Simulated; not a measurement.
# Run report: Al$_{96}$N$_{96}$, single-point calculation (part 2 of 2)

Al$_{96}$N$_{96}$ (192 atoms in the cell); DFT, r2SCAN, PAW, plane waves; cutoff 500 eV, 1×1×1 k-mesh, Fermi–Dirac smearing of 0.01 eV. The structure was built on a prototype by a generator.

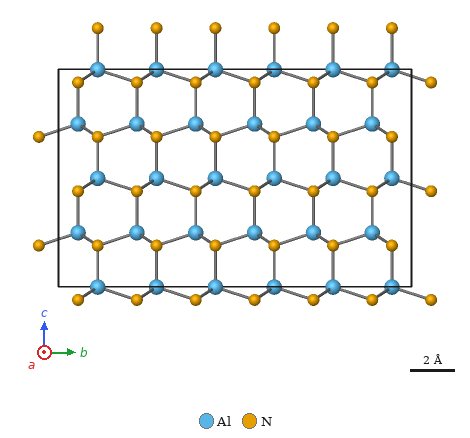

*The structure (ball-and-stick view of the cell of the calculation, along the a axis; bonded neighbours outside the cell are drawn too).*

## Log, continued
```
--- Forces (eV/Å), atoms counted from 1 ---
  atom   1  Al    -0.00000000     0.01118641     0.00469745
  atom   2  Al    -0.00000000     0.01118641     0.00469745
  atom   3  Al    -0.00000000     0.01118641     0.00469745
  atom   4  Al    -0.00000000     0.01118641     0.00469745
  atom   5  Al    -0.00000000     0.01118641     0.00469745
  atom   6  Al    -0.00000000     0.01118641     0.00469745
  atom   7  Al    -0.00000000     0.01118641     0.00469745
  atom   8  Al    -0.00000000     0.01118641     0.00469745
  atom   9  Al    -0.00000000     0.01118641     0.00469745
  atom  10  Al    -0.00000000     0.01118641     0.00469745
  atom  11  Al    -0.00000000     0.01118641     0.00469745
  atom  12  Al    -0.00000000     0.01118641     0.00469745
  atom  13  Al    -0.00000000     0.01118641     0.00469745
  atom  14  Al    -0.00000000     0.01118641     0.00469745
  atom  15  Al    -0.00000000     0.01118641     0.00469745
  atom  16  Al    -0.00000000     0.01118641     0.00469745
  atom  17  Al    -0.00000000     0.01118641     0.00469745
  atom  18  Al    -0.00000000     0.01118641     0.00469745
  atom  19  Al    -0.00000000     0.01118641     0.00469745
  atom  20  Al    -0.00000000     0.01118641     0.00469745
  atom  21  Al    -0.00000000     0.01118641     0.00469745
  atom  22  Al    -0.00000000     0.01118641     0.00469745
  atom  23  Al    -0.00000000     0.01118641     0.00469745
  atom  24  Al    -0.00000000     0.01118641     0.00469745
  atom  25  Al    -0.00000000     0.01118641     0.00469745
  atom  26  Al    -0.00000000     0.01118641     0.00469745
  atom  27  Al    -0.00000000     0.01118641     0.00469745
  atom  28  Al    -0.00000000     0.01118641     0.00469745
  atom  29  Al    -0.00000000     0.01118641     0.00469745
  atom  30  Al    -0.00000000     0.01118641     0.00469745
  atom  31  Al    -0.00000000     0.01118641     0.00469745
  atom  32  Al    -0.00000000     0.01118641     0.00469745
  atom  33  Al    -0.00000000     0.01118641     0.00469745
  atom  34  Al    -0.00000000     0.01118641     0.00469745
  atom  35  Al    -0.00000000     0.01118641     0.00469745
  atom  36  Al    -0.00000000     0.01118641     0.00469745
  atom  37  Al    -0.00000000     0.01118641     0.00469745
  atom  38  Al    -0.00000000     0.01118641     0.00469745
  atom  39  Al    -0.00000000     0.01118641     0.00469745
  atom  40  Al    -0.00000000     0.01118641     0.00469745
  atom  41  Al    -0.00000000     0.01118641     0.00469745
  atom  42  Al    -0.00000000     0.01118641     0.00469745
  atom  43  Al    -0.00000000     0.01118641     0.00469745
  atom  44  Al    -0.00000000     0.01118641     0.00469745
  atom  45  Al    -0.00000000     0.01118641     0.00469745
  atom  46  Al    -0.00000000     0.01118641     0.00469745
  atom  47  Al    -0.00000000     0.01118641     0.00469745
  atom  48  Al    -0.00000000     0.01118641     0.00469745
  atom  49  Al     0.00000000    -0.01118641     0.00469745
  atom  50  Al     0.00000000    -0.01118641     0.00469745
  atom  51  Al     0.00000000    -0.01118641     0.00469745
  atom  52  Al     0.00000000    -0.01118641     0.00469745
  atom  53  Al     0.00000000    -0.01118641     0.00469745
  atom  54  Al     0.00000000    -0.01118641     0.00469745
  atom  55  Al     0.00000000    -0.01118641     0.00469745
  atom  56  Al     0.00000000    -0.01118641     0.00469745
  atom  57  Al     0.00000000    -0.01118641     0.00469745
  atom  58  Al     0.00000000    -0.01118641     0.00469745
  atom  59  Al     0.00000000    -0.01118641     0.00469745
  atom  60  Al     0.00000000    -0.01118641     0.00469745
  atom  61  Al     0.00000000    -0.01118641     0.00469745
  atom  62  Al     0.00000000    -0.01118641     0.00469745
  atom  63  Al     0.00000000    -0.01118641     0.00469745
  atom  64  Al     0.00000000    -0.01118641     0.00469745
  atom  65  Al     0.00000000    -0.01118641     0.00469745
  atom  66  Al     0.00000000    -0.01118641     0.00469745
  atom  67  Al     0.00000000    -0.01118641     0.00469745
  atom  68  Al     0.00000000    -0.01118641     0.00469745
  atom  69  Al     0.00000000    -0.01118641     0.00469745
  atom  70  Al     0.00000000    -0.01118641     0.00469745
  atom  71  Al     0.00000000    -0.01118641     0.00469745
  atom  72  Al     0.00000000    -0.01118641     0.00469745
  atom  73  Al     0.00000000    -0.01118641     0.00469745
  atom  74  Al     0.00000000    -0.01118641     0.00469745
  atom  75  Al     0.00000000    -0.01118641     0.00469745
  atom  76  Al     0.00000000    -0.01118641     0.00469745
  atom  77  Al     0.00000000    -0.01118641     0.00469745
  atom  78  Al     0.00000000    -0.01118641     0.00469745
  atom  79  Al     0.00000000    -0.01118641     0.00469745
  atom  80  Al     0.00000000    -0.01118641     0.00469745
  atom  81  Al     0.00000000    -0.01118641     0.00469745
  atom  82  Al     0.00000000    -0.01118641     0.00469745
  atom  83  Al     0.00000000    -0.01118641     0.00469745
  atom  84  Al     0.00000000    -0.01118641     0.00469745
  atom  85  Al     0.00000000    -0.01118641     0.00469745
  atom  86  Al     0.00000000    -0.01118641     0.00469745
  atom  87  Al     0.00000000    -0.01118641     0.00469745
  atom  88  Al     0.00000000    -0.01118641     0.00469745
  atom  89  Al     0.00000000    -0.01118641     0.00469745
  atom  90  Al     0.00000000    -0.01118641     0.00469745
  atom  91  Al     0.00000000    -0.01118641     0.00469745
  atom  92  Al     0.00000000    -0.01118641     0.00469745
  atom  93  Al     0.00000000    -0.01118641     0.00469745
  atom  94  Al     0.00000000    -0.01118641     0.00469745
  atom  95  Al     0.00000000    -0.01118641     0.00469745
  atom  96  Al     0.00000000    -0.01118641     0.00469745
  atom  97  N      0.00000000    -0.01356968    -0.00436979
  atom  98  N      0.00000000    -0.01356968    -0.00436979
  atom  99  N      0.00000000    -0.01356968    -0.00436979
  atom 100  N      0.00000000    -0.01356968    -0.00436979
  atom 101  N      0.00000000    -0.01356968    -0.00436979
  atom 102  N      0.00000000    -0.01356968    -0.00436979
  atom 103  N      0.00000000    -0.01356968    -0.00436979
  atom 104  N      0.00000000    -0.01356968    -0.00436979
  atom 105  N      0.00000000    -0.01356968    -0.00436979
  atom 106  N      0.00000000    -0.01356968    -0.00436979
  atom 107  N      0.00000000    -0.01356968    -0.00436979
  atom 108  N      0.00000000    -0.01356968    -0.00436979
  atom 109  N      0.00000000    -0.01356968    -0.00436979
  atom 110  N      0.00000000    -0.01356968    -0.00436979
  atom 111  N      0.00000000    -0.01356968    -0.00436979
  atom 112  N      0.00000000    -0.01356968    -0.00436979
  atom 113  N      0.00000000    -0.01356968    -0.00436979
  atom 114  N      0.00000000    -0.01356968    -0.00436979
  atom 115  N      0.00000000    -0.01356968    -0.00436979
  atom 116  N      0.00000000    -0.01356968    -0.00436979
  atom 117  N      0.00000000    -0.01356968    -0.00436979
  atom 118  N      0.00000000    -0.01356968    -0.00436979
  atom 119  N      0.00000000    -0.01356968    -0.00436979
  atom 120  N      0.00000000    -0.01356968    -0.00436979
  atom 121  N      0.00000000    -0.01356968    -0.00436979
  atom 122  N      0.00000000    -0.01356968    -0.00436979
  atom 123  N      0.00000000    -0.01356968    -0.00436979
  atom 124  N      0.00000000    -0.01356968    -0.00436979
  atom 125  N      0.00000000    -0.01356968    -0.00436979
  atom 126  N      0.00000000    -0.01356968    -0.00436979
  atom 127  N      0.00000000    -0.01356968    -0.00436979
  atom 128  N      0.00000000    -0.01356968    -0.00436979
  atom 129  N      0.00000000    -0.01356968    -0.00436979
  atom 130  N      0.00000000    -0.01356968    -0.00436979
  atom 131  N      0.00000000    -0.01356968    -0.00436979
  atom 132  N      0.00000000    -0.01356968    -0.00436979
  atom 133  N      0.00000000    -0.01356968    -0.00436979
  atom 134  N      0.00000000    -0.01356968    -0.00436979
  atom 135  N      0.00000000    -0.01356968    -0.00436979
  atom 136  N      0.00000000    -0.01356968    -0.00436979
  atom 137  N      0.00000000    -0.01356968    -0.00436979
  atom 138  N      0.00000000    -0.01356968    -0.00436979
  atom 139  N      0.00000000    -0.01356968    -0.00436979
  atom 140  N      0.00000000    -0.01356968    -0.00436979
  atom 141  N      0.00000000    -0.01356968    -0.00436979
  atom 142  N      0.00000000    -0.01356968    -0.00436979
  atom 143  N      0.00000000    -0.01356968    -0.00436979
  atom 144  N      0.00000000    -0.01356968    -0.00436979
  atom 145  N     -0.00000000     0.01356968    -0.00436979
  atom 146  N     -0.00000000     0.01356968    -0.00436979
  atom 147  N     -0.00000000     0.01356968    -0.00436979
  atom 148  N     -0.00000000     0.01356968    -0.00436979
  atom 149  N     -0.00000000     0.01356968    -0.00436979
  atom 150  N     -0.00000000     0.01356968    -0.00436979
  atom 151  N     -0.00000000     0.01356968    -0.00436979
  atom 152  N     -0.00000000     0.01356968    -0.00436979
  atom 153  N     -0.00000000     0.01356968    -0.00436979
  atom 154  N     -0.00000000     0.01356968    -0.00436979
  atom 155  N     -0.00000000     0.01356968    -0.00436979
  atom 156  N     -0.00000000     0.01356968    -0.00436979
  atom 157  N     -0.00000000     0.01356968    -0.00436979
  atom 158  N     -0.00000000     0.01356968    -0.00436979
  atom 159  N     -0.00000000     0.01356968    -0.00436979
  atom 160  N     -0.00000000     0.01356968    -0.00436979
  atom 161  N     -0.00000000     0.01356968    -0.00436979
  atom 162  N     -0.00000000     0.01356968    -0.00436979
  atom 163  N     -0.00000000     0.01356968    -0.00436979
  atom 164  N     -0.00000000     0.01356968    -0.00436979
  atom 165  N     -0.00000000     0.01356968    -0.00436979
  atom 166  N     -0.00000000     0.01356968    -0.00436979
  atom 167  N     -0.00000000     0.01356968    -0.00436979
  atom 168  N     -0.00000000     0.01356968    -0.00436979
  atom 169  N     -0.00000000     0.01356968    -0.00436979
  atom 170  N     -0.00000000     0.01356968    -0.00436979
  atom 171  N     -0.00000000     0.01356968    -0.00436979
  atom 172  N     -0.00000000     0.01356968    -0.00436979
  atom 173  N     -0.00000000     0.01356968    -0.00436979
  atom 174  N     -0.00000000     0.01356968    -0.00436979
  atom 175  N     -0.00000000     0.01356968    -0.00436979
  atom 176  N     -0.00000000     0.01356968    -0.00436979
  atom 177  N     -0.00000000     0.01356968    -0.00436979
  atom 178  N     -0.00000000     0.01356968    -0.00436979
  atom 179  N     -0.00000000     0.01356968    -0.00436979
  atom 180  N     -0.00000000     0.01356968    -0.00436979
  atom 181  N     -0.00000000     0.01356968    -0.00436979
  atom 182  N     -0.00000000     0.01356968    -0.00436979
  atom 183  N     -0.00000000     0.01356968    -0.00436979
  atom 184  N     -0.00000000     0.01356968    -0.00436979
  atom 185  N     -0.00000000     0.01356968    -0.00436979
  atom 186  N     -0.00000000     0.01356968    -0.00436979
  atom 187  N     -0.00000000     0.01356968    -0.00436979
  atom 188  N     -0.00000000     0.01356968    -0.00436979
  atom 189  N     -0.00000000     0.01356968    -0.00436979
  atom 190  N     -0.00000000     0.01356968    -0.00436979
  atom 191  N     -0.00000000     0.01356968    -0.00436979
  atom 192  N     -0.00000000     0.01356968    -0.00436979
  max |Σ_I F_I| component: 3.15e-2 eV/Å
--- Band table (eV) ---
  k-point 0: bands = ["-9.0757", "-8.7311", "-8.7311", "-8.5054", "-8.5054", "-8.2024", "-8.2024", "-8.2024", "-8.2024", "-8.1938", ... 366 levels left out ..., "6.5684", "6.5746", "6.5746", "6.6424", "6.6534", "6.7037", "6.7037", "6.8801", "11.6997", "12.7174", "12.7174", "12.8545", "12.8545", "12.9986", "12.9986", "13.1425", "13.1425", "13.1425", "13.1425", "13.1425", "13.1425", "13.1425", "13.1425", "13.2516", "13.2516", "13.3230", "13.3230", "13.3230", "13.3230",
      "13.3264", "13.4313", "13.4815", "13.4815", "13.4815", "13.4815", "13.6118", "13.6118", "13.6227", "13.6227", "13.6227", "13.6227", "13.8342", "13.8342", "13.8342", "13.8342", "13.8401", "13.8401", "13.9059", "13.9059", "13.9059", "13.9059", "13.9866", "13.9866", "13.9866", "13.9866", "13.9866", "13.9866", "13.9866", "13.9866", "14.0485", "14.0485", "14.1183", "14.1183", "14.1183", "14.1183", "14.1183", "14.1183", "14.1183", "14.1183",
      "14.2138", "14.2138", "14.2138", "14.2138", "14.2665", "14.2665", "14.3385", "14.4435", "14.4435", "14.4435", "14.4435", "14.5097", "14.5097", "14.5097", "14.5097", "14.5293", "14.5293", "14.5293", "14.5293", "15.0466", "15.0466", "15.0466", "15.0466", "15.2132", "15.2132", "15.2132", "15.2132", "15.4258", "15.4258", "15.4486", "15.4486", "15.6171", "15.6171", "15.6171", "15.6171", "15.6220", "15.6220", "15.6693", "15.6693", "15.8643",
      "15.9708", "15.9708", "16.0129", "16.0129", "16.0129", "16.0129", "16.1275", "16.1275", "16.1275", "16.1275", "16.3493", "16.3493", "16.3493", "16.3493", "16.3515", "16.3515", "16.5959", "16.5959", "16.6464", "16.6464", "16.6981", "16.6981", "16.6981", "16.6981", "16.8554", "16.8554", "16.9879", "16.9879", "16.9879", "16.9879", "16.9879", "16.9879", "16.9879", "16.9879", "16.9962", "16.9962", "17.0129", "17.0129", "17.0129", "17.0129",
      "17.0756", "17.0756", "17.0816", "17.0816", "17.0816", "17.0816", "17.1055", "17.1055", "17.1055", "17.1055", "17.1055", "17.1055", "17.1055", "17.1055", "17.3004", "17.3004", "17.3004", "17.3004", "17.3004", "17.3004", "17.3004", "17.3004", "17.3256", "17.3256", "17.3256", "17.3256", "17.4851", "17.4851", "17.5258", "17.5258", "17.5258", "17.5258", "17.5484", "17.5484", "17.6089", "17.6089", "17.8933", "17.8933", "17.8933", "17.8933",
      "18.0083", "18.0083", "18.0083", "18.0083", "18.0705", "18.1265", "18.1265", "18.1427", "18.1427", "18.4309", "18.4941"]
--- Löwdin populations: 192 sites ---
  site symbol       q [e]
     0     Al      1.8502
     1     Al      1.8502
     2     Al      1.8502
     3     Al      1.8502
     4     Al      1.8502
     5     Al      1.8502
     6     Al      1.8502
     7     Al      1.8502
     8     Al      1.8502
     9     Al      1.8502
    10     Al      1.8502
    11     Al      1.8502
    12     Al      1.8502
    13     Al      1.8502
    14     Al      1.8502
    15     Al      1.8502
    16     Al      1.8502
    17     Al      1.8502
    18     Al      1.8502
    19     Al      1.8502
    20     Al      1.8502
    21     Al      1.8502
    22     Al      1.8502
    23     Al      1.8502
    24     Al      1.8502
    25     Al      1.8502
    26     Al      1.8502
    27     Al      1.8502
    28     Al      1.8502
    29     Al      1.8502
    30     Al      1.8502
    31     Al      1.8502
    32     Al      1.8502
    33     Al      1.8502
    34     Al      1.8502
    35     Al      1.8502
    36     Al      1.8502
    37     Al      1.8502
    38     Al      1.8502
    39     Al      1.8502
    40     Al      1.8502
    41     Al      1.8502
    42     Al      1.8502
    43     Al      1.8502
    44     Al      1.8502
    45     Al      1.8502
    46     Al      1.8502
    47     Al      1.8502
    48     Al      1.8502
    49     Al      1.8502
    50     Al      1.8502
    51     Al      1.8502
    52     Al      1.8502
    53     Al      1.8502
    54     Al      1.8502
    55     Al      1.8502
    56     Al      1.8502
    57     Al      1.8502
    58     Al      1.8502
    59     Al      1.8502
    60     Al      1.8502
    61     Al      1.8502
    62     Al      1.8502
    63     Al      1.8502
    64     Al      1.8502
    65     Al      1.8502
    66     Al      1.8502
    67     Al      1.8502
    68     Al      1.8502
    69     Al      1.8502
    70     Al      1.8502
    71     Al      1.8502
    72     Al      1.8502
    73     Al      1.8502
    74     Al      1.8502
    75     Al      1.8502
    76     Al      1.8502
    77     Al      1.8502
    78     Al      1.8502
    79     Al      1.8502
    80     Al      1.8502
    81     Al      1.8502
    82     Al      1.8502
    83     Al      1.8502
    84     Al      1.8502
    85     Al      1.8502
    86     Al      1.8502
    87     Al      1.8502
    88     Al      1.8502
    89     Al      1.8502
    90     Al      1.8502
    91     Al      1.8502
    92     Al      1.8502
    93     Al      1.8502
    94     Al      1.8502
    95     Al      1.8502
    96      N      6.0795
    97      N      6.0795
    98      N      6.0795
    99      N      6.0795
   100      N      6.0795
   101      N      6.0795
   102      N      6.0795
   103      N      6.0795
   104      N      6.0795
   105      N      6.0795
   106      N      6.0795
   107      N      6.0795
   108      N      6.0795
   109      N      6.0795
   110      N      6.0795
   111      N      6.0795
   112      N      6.0795
   113      N      6.0795
   114      N      6.0795
   115      N      6.0795
   116      N      6.0795
   117      N      6.0795
   118      N      6.0795
   119      N      6.0795
   120      N      6.0795
   121      N      6.0795
   122      N      6.0795
   123      N      6.0795
   124      N      6.0795
   125      N      6.0795
   126      N      6.0795
   127      N      6.0795
   128      N      6.0795
   129      N      6.0795
   130      N      6.0795
   131      N      6.0795
   132      N      6.0795
   133      N      6.0795
   134      N      6.0795
   135      N      6.0795
   136      N      6.0795
   137      N      6.0795
   138      N      6.0795
   139      N      6.0795
   140      N      6.0795
   141      N      6.0795
   142      N      6.0795
   143      N      6.0795
   144      N      6.0795
   145      N      6.0795
   146      N      6.0795
   147      N      6.0795
   148      N      6.0795
   149      N      6.0795
   150      N      6.0795
   151      N      6.0795
   152      N      6.0795
   153      N      6.0795
   154      N      6.0795
   155      N      6.0795
   156      N      6.0795
   157      N      6.0795
   158      N      6.0795
   159      N      6.0795
   160      N      6.0795
   161      N      6.0795
   162      N      6.0795
   163      N      6.0795
   164      N      6.0795
   165      N      6.0795
   166      N      6.0795
   167      N      6.0795
   168      N      6.0795
   169      N      6.0795
   170      N      6.0795
   171      N      6.0795
   172      N      6.0795
   173      N      6.0795
   174      N      6.0795
   175      N      6.0795
   176      N      6.0795
   177      N      6.0795
   178      N      6.0795
   179      N      6.0795
   180      N      6.0795
   181      N      6.0795
   182      N      6.0795
   183      N      6.0795
   184      N      6.0795
   185      N      6.0795
   186      N      6.0795
   187      N      6.0795
   188      N      6.0795
   189      N      6.0795
   190      N      6.0795
   191      N      6.0795
  spilling = 0.008790 (of n_electrons = 768.000000)
```

## Key numbers

- outcome: converged
- space group (tolerance 0.01 Å): P6₃mc (186)
- electrons treated: 768
- free energy: −89134.0793 eV
- Fermi energy: 9.290 eV
- largest force (length of the vector): 0.014 eV/Å
- wall time: 9.8 s (CPU time 33 s)
- peak memory: 4.8 GiB

The program warns: the structure was made exactly symmetric. The k-point mesh may be coarse for a cell of this size, so the results may not be converged.
